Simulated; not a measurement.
# Geometry relaxation of Ge

System: Ge (2 atoms in the cell).
Method: DFT, PBE, all-electron LAPW, scalar-relativistic, no spin polarisation.

It belongs to a series of runs on one base structure; here: beta_tin relaxed under pressure, LAPW. Figures and captions count atoms from 1; the log counts them from 0 in places.

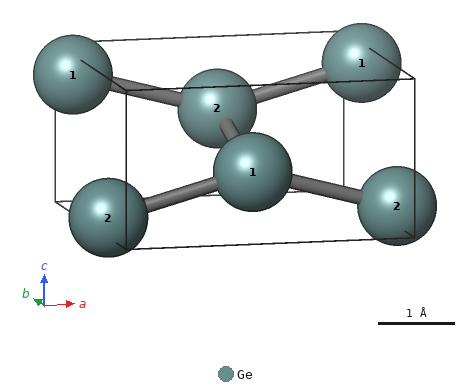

**Figure 1.** The structure as given in the input (ball-and-stick view of the cell 2 times as large as that of the calculation, set on its symmetry axes, seen slightly off an axis; atoms are numbered from 1 in the order of the input). Near neighbours in the crystal (not all of them lie inside the picture): Ge has 6 Ge at 2.05 to 2.14 Å.

## Input file
```yaml
crystal:
  lattice:
    - [-1.9779455607, 1.9779455607, 1.0719504576]
    - [1.9779455607, -1.9779455607, 1.0719504576]
    - [1.9779455607, 1.9779455607, -1.0719504576]
  atoms:
    - { symbol: Ge, position: [-0.375, -0.125, -0.25] }
    - { symbol: Ge, position: [0.375, 0.125, 0.25] }
kpoints:
  mp_grid: { grid: [20, 20, 20] }
scf:
  occupations: { method: fermi_dirac, width: 0.1 }
hamiltonian:
  xc: pbe
  pseudopotentials: { kind: all_electron, lapw: { basis_error: 0.0005 } }
output:
  forces: true
  stress: true
  eigenvalues: true
relax:
  f_tol: 0.005
  max_steps: 12
  cell: { p_target: 390.0, stress_tol: 0.195 }
```

Run as:
```bash
dft run input.yaml --threads 2 --pin off --max-ram 5120MiB --backend cpu --events-out ev --progress --plain --runs-dir out
```

## What the program printed
```
The last accepted step is kept in [file] (removed where the run ends without a failure and the disk answers)
LAPW: plane waves up to 12.185 Å⁻¹, error target 5.0e-4 eV per atom; small_component_spin mean_spin; Ge in spheres of 0.994 Å, 22 of its electrons in bands, Dirac shells [] (how accurate: hamiltonian.pseudopotentials.lapw.basis_error, Limitations)
Engine: dft, x86_64-unknown-linux-gnu
Pseudopotentials: kind: all_electron
Pseudopotential: Ge, LAPW, valence charge 22, lapw/all_electron/scalar/gaussian/Ge, Koelling and Harmon's equation, gaussian nucleus
Functional definition: PBE
  parameter kappa = 0.804
  parameter beta = 0.06672455060314922
  exchange = pbe_x(kappa = kappa, mu = beta*pi^2/3)
  correlation = pbe_c(beta = beta)
Crystal: 2 atoms, lattice volume = 16.775 Å³
Basis set: ecut = 565.6659201772541 eV, 517 PW (Γ), FFT grids on a1+a2, a2, a3, exchange–correlation at level 2
Bands: 27, of which v1, the nominal top of the filled ones, is band 22 counted from 1 (21 counted from 0)
Symmetry: 16 space group operations
Space group: I41/amd (ITA 141), of the structure as read, at distance tolerance 2.6e-5 Å
k-points: 641 of 8000
Non-local potential: Ge, projectors of the file, none
Initial density: superposition of atomic densities (chi_scale 0.1, normalization cell)
Initial wavefunctions: plane waves of lowest kinetic energy (no species holds an atomic orbital)
Functional: x = pbe(κ = 0.804, μ = 0.2195149727645171), c = pbe(β = 0.06672455060314922)
iter 1 solved again at ethr=2.28e-4 eV; its pass at ethr=1.00e-1 eV (dr2=1.00e-1 eV) is discarded
SCF iter   1: F=—  HF=-114220.037949 eV  |F-HF|=—  |Δ(HF+E_count)|=         —  Δρ=4.29e-2  dr2=1.01e-1  ethr=2.28e-4  ⟨swp⟩=3.0  Hψ=113108  notcnv=0
preconditioner: auto → none  [metal: Δε(μ)=0.018 eV  Ē_g=30.260 eV  σ=0.100 eV  W_gap=0.05  n_scr=8 (ndim 8)  ℏωp=48.0 eV  f_vac=0.000  D(μ)=0.41/eV (n_scr^D=0)  sad-step TF]
SCF iter   2: F=—  HF=-114219.913060 eV  |F-HF|=—  |Δ(HF+E_count)|=   1.25e-1  Δρ=2.68e-2  dr2=4.97e-2  ethr=2.28e-4  ⟨swp⟩=2.0  Hψ=49967  notcnv=0
SCF iter   3: F=—  HF=-114219.898671 eV  |F-HF|=—  |Δ(HF+E_count)|=   1.44e-2  Δρ=1.29e-2  dr2=1.07e-2  ethr=1.13e-4  ⟨swp⟩=2.0  Hψ=46939  notcnv=0
iter 4 solved again at ethr=1.49e-7 eV; its pass at ethr=2.44e-5 eV (dr2=6.54e-5 eV) is discarded
SCF iter   4: F=—  HF=-114219.896909 eV  |F-HF|=—  |Δ(HF+E_count)|=   1.76e-3  Δρ=9.12e-4  dr2=6.52e-5  ethr=1.49e-7  ⟨swp⟩=2.0  Hψ=82338  notcnv=0
SCF iter   5: F=—  HF=-114219.896896 eV  |F-HF|=—  |Δ(HF+E_count)|=   1.38e-5  Δρ=7.15e-5  dr2=3.17e-7  ethr=1.48e-7  ⟨swp⟩=2.0  Hψ=46938  notcnv=0
SCF iter   6: F=-114219.896896 eV  HF=-114219.896896 eV  |F-HF|=3.26e-9  |Δ(HF+E_count)|=   3.43e-7  Δρ=6.32e-6  dr2=3.25e-9  ethr=7.21e-10  ⟨swp⟩=3.0  Hψ=49360  notcnv=0
SCF 1 converged in 6 iterations: F = -114219.896896 eV  dr2 = 3.25e-9
relax step   1: F+E_penalty+E_count = -114219.89689598 eV  Δ(F+E_penalty+E_count) = +0.000e0 eV  max|allowed force component| = 0.000e0 eV/Å  Δτ_max = 0.0000 Å  P = +389.257 GPa  Ω = 16.775 Å³  (6 SCF iters, accepted)
Crystal: 2 atoms, lattice volume = 16.756 Å³
Basis set: ecut = 566.0959540191604 eV, 517 PW (Γ), FFT grids on a1+a2, a2, a3, exchange–correlation at level 2
Initial density: handed on by an earlier stage of this run
Initial wavefunctions: those handed on with the density
iter 1 solved again at ethr=3.33e-9 eV; its pass at ethr=1.00e-1 eV (dr2=1.46e-6 eV) is discarded
SCF iter   1: F=—  HF=-114219.850378 eV  |F-HF|=—  |Δ(HF+E_count)|=         —  Δρ=7.64e-5  dr2=6.99e-7  ethr=3.33e-9  ⟨swp⟩=4.7  Hψ=103804  notcnv=0
preconditioner: auto → none  [metal: Δε(μ)=0.012 eV  Ē_g=30.875 eV  σ=0.100 eV  W_gap=0.03  n_scr=8 (ndim 8)  ℏωp=48.0 eV  f_vac=0.000  D(μ)=0.41/eV (n_scr^D=0)]
SCF iter   2: F=-114219.850378 eV  HF=-114219.850378 eV  |F-HF|=8.04e-8  |Δ(HF+E_count)|=   4.16e-7  Δρ=2.73e-5  dr2=8.41e-8  ethr=1.59e-9  ⟨swp⟩=2.0  Hψ=46944  notcnv=0
SCF 2 converged in 2 iterations: F = -114219.850378 eV  dr2 = 8.41e-8
relax step   2: F+E_penalty+E_count = -114219.85037759 eV  Δ(F+E_penalty+E_count) = +4.652e-2 eV  max|allowed force component| = 1.388e-17 eV/Å  Δτ_max = 0.0000 Å  P = +390.784 GPa  Ω = 16.756 Å³  (2 SCF iters, accepted)
Crystal: 2 atoms, lattice volume = 16.765 Å³
Basis set: ecut = 565.8803880181858 eV, 517 PW (Γ), FFT grids on a1+a2, a2, a3, exchange–correlation at level 2
iter 1 solved again at ethr=6.45e-10 eV; its pass at ethr=1.00e-1 eV (dr2=2.84e-7 eV) is discarded
SCF iter   1: F=—  HF=-114219.873710 eV  |F-HF|=—  |Δ(HF+E_count)|=         —  Δρ=7.11e-6  dr2=5.91e-9  ethr=6.45e-10  ⟨swp⟩=4.8  Hψ=102919  notcnv=0
preconditioner: auto → none  [metal: Δε(μ)=0.015 eV  Ē_g=30.870 eV  σ=0.100 eV  W_gap=0.04  n_scr=8 (ndim 8)  ℏωp=48.0 eV  f_vac=0.000  D(μ)=0.41/eV (n_scr^D=0)]
iter 2 solved again at ethr=1.00e-12 eV; its pass at ethr=1.34e-11 eV (dr2=1.46e-10 eV) is discarded
SCF iter   2: F=-114219.873710 eV  HF=-114219.873710 eV  |F-HF|=1.07e-8  |Δ(HF+E_count)|=   4.59e-8  Δρ=1.54e-6  dr2=1.46e-10  ethr=1.68e-12 (applied; sched 1.00e-12)  ⟨swp⟩=2.0  Hψ=90370  notcnv=0
SCF 3 converged in 2 iterations: F = -114219.873710 eV  dr2 = 1.46e-10
relax step   3: F+E_penalty+E_count = -114219.87371004 eV  Δ(F+E_penalty+E_count) = -2.333e-2 eV  max|allowed force component| = 0.000e0 eV/Å  Δτ_max = 0.0000 Å  P = +390.018 GPa  Ω = 16.765 Å³  (2 SCF iters, accepted)
iter 1 solved again at ethr=1.00e-12 eV; its pass at ethr=1.00e-1 eV (dr2=1.44e-10 eV) is discarded
SCF iter   1: F=—  HF=-114219.873710 eV  |F-HF|=—  |Δ(HF+E_count)|=         —  Δρ=1.54e-6  dr2=1.46e-10  ethr=3.32e-12 (applied; sched 1.00e-12)  ⟨swp⟩=3.1  Hψ=82328  notcnv=0  trunc=5  reapply=30
SCF iter   2: F=-114219.873710 eV  HF=-114219.873710 eV  |F-HF|=8.73e-10  |Δ(HF+E_count)|=  7.86e-10  Δρ=9.62e-7  dr2=8.88e-11  ethr=2.38e-12 (applied; sched 1.00e-12)  ⟨swp⟩=2.9  Hψ=48525  notcnv=0
SCF 4 converged in 2 iterations: F = -114219.873710 eV  dr2 = 8.88e-11
relax step   4: F+E_penalty+E_count = -114219.87371001 eV  Δ(F+E_penalty+E_count) = +2.229e-8 eV  max|allowed force component| = 0.000e0 eV/Å  Δτ_max = 0.0000 Å  P = +390.018 GPa  Ω = 16.765 Å³  stress off target by 7.18e-2 GPa  SCF on the basis re-selected at this cell (its energy is not comparable with the rows above)  (2 SCF iters)
```

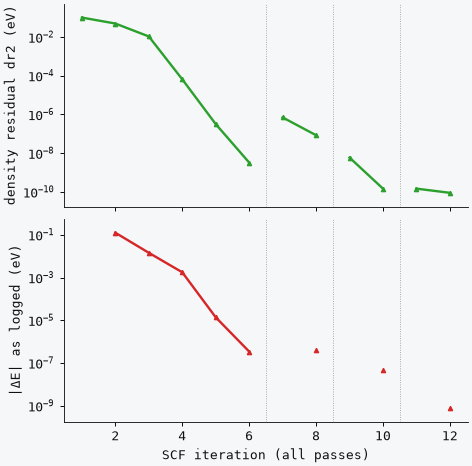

**Figure 2.** Convergence of the self-consistent field: density residual dr2 and size of the energy change against the SCF iteration. The dotted lines part the SCF passes of the relaxation: geometry steps, rejected trials and re-solves on a re-selected basis. The passes take 6, 2, 2 and 2 iterations.

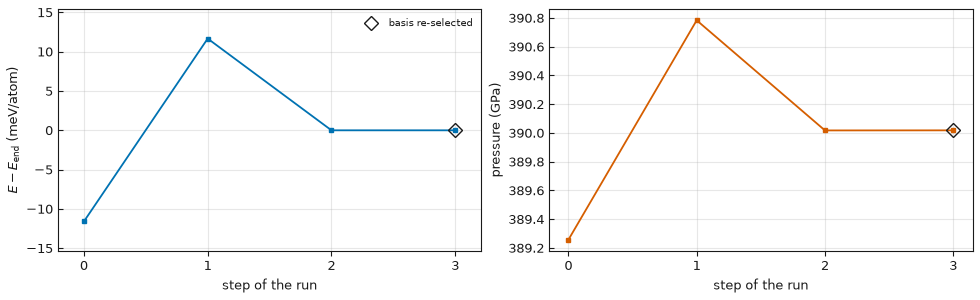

**Figure 3.** Progress of the relaxation, step by step (the first geometry is step 0 here and step 1 in the log). After 2 geometry steps the energy has risen by 11.6 meV per atom. All forces vanish by symmetry, so only the cell relaxes. Pressure: 389.26 GPa at the start and 390.02 GPa at the end. The atoms keep their places relative to the cell (all moves are under 0.005 Å). A last SCF at the same geometry on a re-selected plane-wave basis shifts the energy by next to nothing (0.0 meV per atom).

```
basis re-selected at this cell: Δ(F+E_penalty+E_count) = +2.229e-8 eV, ΔP = +0.001 GPa vs the last step (what re-selecting the basis moved, after the strain that the cell walked since its last selection, with what the two solves' SCF thresholds leave and, on support functions, any second-order correction that the steps lacked; it is no measure of the basis error at this ecutwfc). This SCF's stress stands 7.18e-2 GPa from its target on what of the cell is left free (relax.cell.stress_tol is 1.95e-1 GPa) and its largest allowed force component is 0.00e0 eV/Å (relax.f_tol is 5.00e-3 eV/Å): within both
SCF converged after 2 iterations
Free energy (F): -114219.873710 eV
Harris-Foulkes:  -114219.873710 eV  (|F-HF|=8.73e-10)
Internal energy: -114219.859991 eV  (E = F + TS)
E sigma→0 (E₀):  -114219.866850 eV
Entropy (-TS):   -0.013719 eV (-6.860 meV/atom)
Fermi energy:    33.502680 eV
--- Per-component energies (eV) ---
  E_band       = -1166.837685
  E_kinetic    = 116735.987704
  E_xc         = -4361.193777
  E_electrostatic = -226594.653918  (all electrons and nuclei)
  E_smearing   = -0.013719  (= −TS)
  E_closure    = 0.000000  (closes the sum)
  E_atoms      = -114223.599835  (free atoms, spherical and without spin; not in F)
  Σ components = -114219.873710   (vs F -114219.873710, Δ=0.00e0)
  Basis errors (estimates in eV, not in F): energy 1.7e-4 per atom: plane waves 1.5e-4 (8.5e-5 summed), levels above the bands 2.6e-46, relativity 1.4e-8, radial functions 1.7e-5, core shells 1.6e-9; eigenvalues (radial functions only) 2.3e-7; not estimated: angular momenta, meshes, grids; target (lapw.basis_error) 5.0e-4; muffin-tin radii Ge 0.994 Å
--- Forces (eV/Å), atoms counted from 1 ---
  atom   1  Ge     0.00000000     0.00000000     0.00000000
  atom   2  Ge     0.00000000     0.00000000     0.00000000
  max |Σ_I F_I| component: 0.00e0 eV/Å
--- Stress (GPa, compression-positive) ---
      389.991513       0.000000       0.000000
        0.000000     389.991513      -0.000000
        0.000000      -0.000000     390.071849
  P = ⅓ Tr σ = 390.0183 GPa (3900.183 kbar)
--- Band table (eV; the first three rows and the last of 641) ---
  k-point 0: bands = ["-132.4615", "-132.4233", "-79.6557", "-79.6557", "-79.5739", "-79.5710", "-79.5229", "-79.5229", "5.2555", "5.4266", "5.6647", "5.7005", "6.6705", "6.6705", "6.7039", "6.7039", "7.1126", "7.4773", "9.8400", "27.5588", "27.5588", "32.6608", "33.9235", "47.1700", "47.1700", "48.9888", "50.7992"]
  k-point 1: bands = ["-132.4613", "-132.4235", "-79.6550", "-79.6549", "-79.5742", "-79.5708", "-79.5238", "-79.5234", "5.2639", "5.4383", "5.6615", "5.6962", "6.6666", "6.6748", "6.7069", "6.7073", "7.1060", "7.4647", "9.8902", "26.9924", "27.6241", "32.9599", "34.3034", "46.1411", "46.7067", "49.7935", "50.4036"]
  k-point 2: bands = ["-132.4606", "-132.4242", "-79.6532", "-79.6526", "-79.5751", "-79.5702", "-79.5263", "-79.5248", "5.2890", "5.4730", "5.6521", "5.6840", "6.6541", "6.6870", "6.7153", "6.7170", "7.0860", "7.4283", "10.0415", "25.7341", "27.8190", "33.2965", "35.5625", "44.5658", "45.6727", "49.6278", "49.6689"]
  k-point 640: bands = ["-132.4423", "-132.4423", "-79.6711", "-79.6711", "-79.5727", "-79.5727", "-79.5103", "-79.5103", "5.6110", "5.6110", "5.9995", "5.9995", "6.5471", "6.5471", "6.7069", "6.7069", "6.7453", "6.7453", "19.7152", "19.7152", "20.9543", "20.9543", "43.4995", "43.4995", "56.3065", "56.3065", "56.8102"]
--- Relaxed structure (3 steps of the walk, 3 accepted, 1 SCFs on fresh bases) ---
  F+E_penalty+E_count = -114219.87371001 eV   max|allowed force component| = 0.000e0 eV/Å   (the final SCF, on the basis selected at the relaxed cell)
  cell:  # Å, volume = 16.7655 Å³
    - [-1.9774116384624718, 1.9774116384624718, 1.0719197390231578]
    - [1.9774116384624718, -1.9774116384624718, 1.0719197390231578]
    - [1.9774116384624718, 1.9774116384624718, -1.0719197390231578]
  atoms:
    - { symbol: Ge, position: [-0.37499999999999994, -0.125, -0.24999999999999997] }
    - { symbol: Ge, position: [0.37499999999999994, 0.125, 0.24999999999999997] }
```

## Trajectory as extended XYZ (Å, eV, eV/Å), 4 frames, from step=1 to step=4
```
2
Lattice="-1.9779 1.9779 1.0719 1.9779 -1.9779 1.0719 1.9779 1.9779 -1.0719" Properties=species:S:1:pos:R:3:forces:R:3 step=1 energy=-114219.89690 pressure_GPa=389.26
Ge    0.0000   -0.9890   -0.2680    0.0000   0.0000   0.0000
Ge    0.0000    0.9890    0.2680    0.0000   0.0000   0.0000
2
Lattice="-1.9769 1.9769 1.0718 1.9769 -1.9769 1.0718 1.9769 1.9769 -1.0718" Properties=species:S:1:pos:R:3:forces:R:3 step=2 energy=-114219.85038 pressure_GPa=390.78
Ge    0.0000   -0.9885   -0.2680    0.0000   0.0000   0.0000
Ge    0.0000    0.9885    0.2680    0.0000   0.0000   0.0000
2
Lattice="-1.9774 1.9774 1.0719 1.9774 -1.9774 1.0719 1.9774 1.9774 -1.0719" Properties=species:S:1:pos:R:3:forces:R:3 step=3 energy=-114219.87371 pressure_GPa=390.02
Ge    0.0000   -0.9887   -0.2680    0.0000   0.0000   0.0000
Ge    0.0000    0.9887    0.2680    0.0000   0.0000   0.0000
2
Lattice="-1.9774 1.9774 1.0719 1.9774 -1.9774 1.0719 1.9774 1.9774 -1.0719" Properties=species:S:1:pos:R:3:forces:R:3 step=4 energy=-114219.87371 pressure_GPa=390.02
Ge    0.0000   -0.9887   -0.2680    0.0000   0.0000   0.0000
Ge    0.0000    0.9887    0.2680    0.0000   0.0000   0.0000
```

## Summary

| quantity | value |
| --- | --- |
| outcome | converged |
| space group (tolerance 0.01 Å) | I4₁/amd (141) |
| electrons in bands | 44 |
| free energy | −114219.8737 eV |
| Fermi energy | 33.503 eV |
| pressure | 390.02 GPa |
| final volume | 16.77 Å³ |
| largest force (length of the vector) at the end | under 0.001 eV/Å |
| final cell | a = 2.995 Å, b = 2.995 Å, c = 2.995 Å, α = 97.36°, β = 97.36°, γ = 138.06° |
| hardware | 2 threads of Intel Xeon (Sapphire Rapids), 16 GiB of memory available, shared host |
| wall time | 2.5 min (CPU time 4.8 min) |
| peak memory | 2.1 GiB |

## Remarks

The cell was relaxed to the target pressure of the input; what is minimised is then the enthalpy E + pV.
